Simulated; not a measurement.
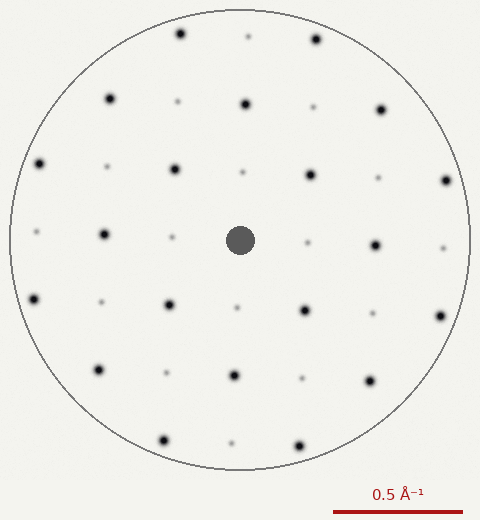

Simulated LEED pattern at 180 eV and normal incidence, from the upper face of a slab model. Spot positions follow from the surface net; brightness is a rough single-scattering estimate from the outer layers, good only for telling present from absent.

> What surface net do the spots show?

The spots form a square reciprocal net with shortest vectors 0.263 and 0.263 Å⁻¹ at 90.0°. The primitive real-space mesh has edges 3.80 and 3.80 Å at 90.0° (or its supplement) and area 14.4 Å².

The slab has composition HgPd (2 atoms a cell, 0.0 Å thick). Structure: the end point of a relaxation with DFT PBE, scalar-relativistic, plane waves, PAW; the starting structure was generated, so it need not be a known form of this composition.

```xyz
2
Lattice="3.7990 0.0000 0.0000 0.0000 3.7990 0.0000 0.0000 0.0000 23.8000" Properties=species:S:1:pos:R:3 pbc="T T T"
Hg    0.0000    0.0000    7.0000
Pd    1.8995    1.8995    7.0000
```

> Which atoms form the outermost layer?

The highest atoms of the upper face (within 0.6 Å of the top) are Hg, Pd; the spot positions alone do not show this.

The PBE cell relaxation behind this (2 atoms in its input) took 90 s of wall time on one thread of Arm Neoverse V1, with a peak memory of 0.62 GiB. The command was `dft run input.yaml --threads 1 --pin off --max-ram 2048MiB --backend cpu --events-out ev --progress --plain --runs-dir out`. The host was shared with other jobs. The program was a development build.
